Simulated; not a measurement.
## Electronic structure of ScAlN2 in real space

Input

```
crystal:
  lattice:
    - [1.5321614483, 0.8845938246, 5.004018336]
    - [-1.5321614483, 0.8845938246, 5.004018336]
    - [0.0, -1.7691876493, 5.004018336]
  atoms:
    - { symbol: Sc, position: [1.0, 0.0, 0.0] }
    - { symbol: Al, position: [0.5, 0.5, 0.5] }
    - { symbol: "N", position: [0.25, 0.25, 0.25] }
    - { symbol: "N", position: [0.75, 0.75, 0.75] }
kpoints:
  mp_grid: { grid: [8, 8, 8] }
hamiltonian:
  xc: pbe
scf:
  occupations: { method: fermi_dirac, width: 0.02 }
relax:
  f_tol: 0.005
  cell: {}
output:
  write_density: true
  write_potential: true
  elf: true
  volumetric_format: npy
```

Launched as:

```sh
dft run input.yaml --threads 2 --pin off --max-ram 2211MiB --backend cpu --events-out ev --progress --plain --runs-dir out
```

Below, planes, directions and counts refer to the conventional cell (a = 3.06 Å, b = 3.06 Å, c = 14.81 Å, α = 90.00°, β = 90.00°, γ = 120.00°).

The fields are those of the run's last geometry, not of the input's.

Space group R-3m; started from the ordered alloy on rocksalt lattice prototype, which need not be the ambient phase.

These are results of DFT, PBE, plane waves, PAW, not measurements.

The density is the valence pseudo-density of a PAW calculation; it isn't the true density close to the nuclei.

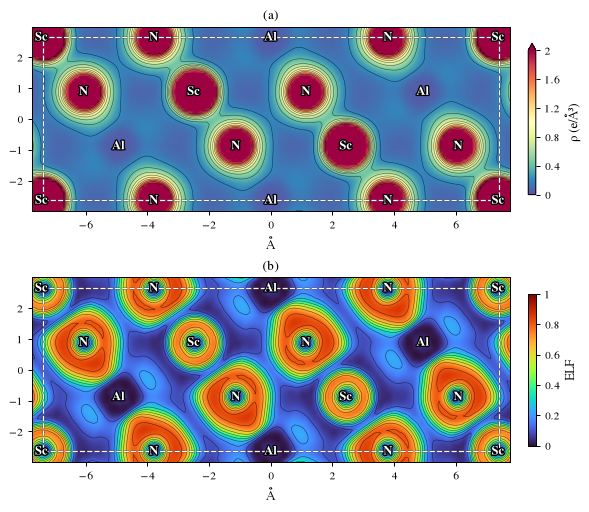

Figure 1. (a) valence electron density; (b) electron localisation function on the (110) plane of the conventional cell.

### What does the map show?

The section cuts through Sc, Al and N sites.
Al–N (2.10 Å): ρ at the midpoint is about 0.46 e/Å³; the ELF peaks at about 0.85 in the valence shell of N, 0.8 Å from its nucleus, and is about 0.80 at the midpoint.
Sc–N (2.21 Å): ρ at the midpoint is about 0.44 e/Å³; the ELF peaks at about 0.80 in the valence shell of N, 0.7 Å from its nucleus, and is about 0.20 at the midpoint; no localised pair shows between them.
Between the atoms the lowest density in this plane is 0.09 e/Å³.
The features right at Sc lie inside the PAW spheres, where the map follows smoothed inner orbitals and isn't to be read closely.

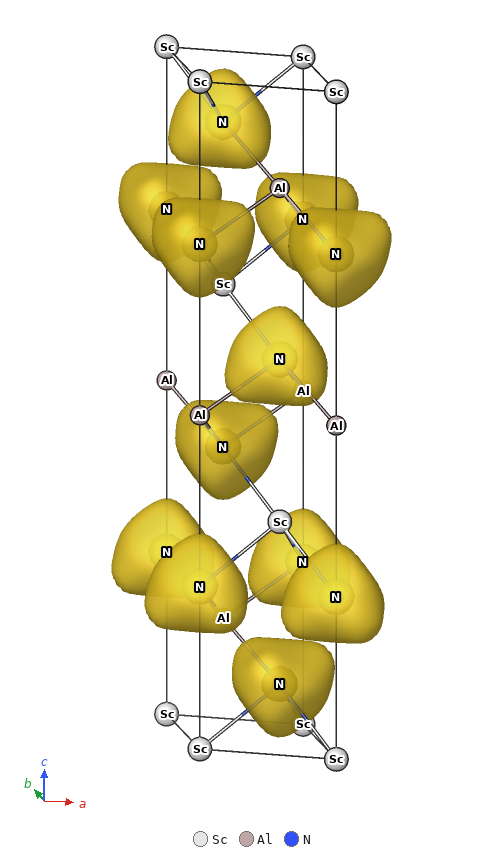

Figure 2. Isosurface of the electron localisation function at 0.6 (yellow), seen slightly off an axis. Only the valence region is drawn (cores and ρ < 0.01 e/Å³ removed). Sticks mark near contacts.

### Where are the electrons localised?

The ELF exceeds this value in six regions on N in which the atom's valence shell and bonds are merged, counted in one cell of 12 atoms. Regions shared between cells count once.

### Does the calculation make it a metal, or give it a gap?

It is gapped, with a Kohn–Sham gap of 0.80 eV on the k-point mesh, an upper bound to the gap of this method.

Run time: the PBE relaxation behind this (4 atoms in its input) took 10 s on 2 threads of Arm Neoverse V2, with a peak memory of 0.36 GiB. The host was shared, so the time is rough. The program was a development build.
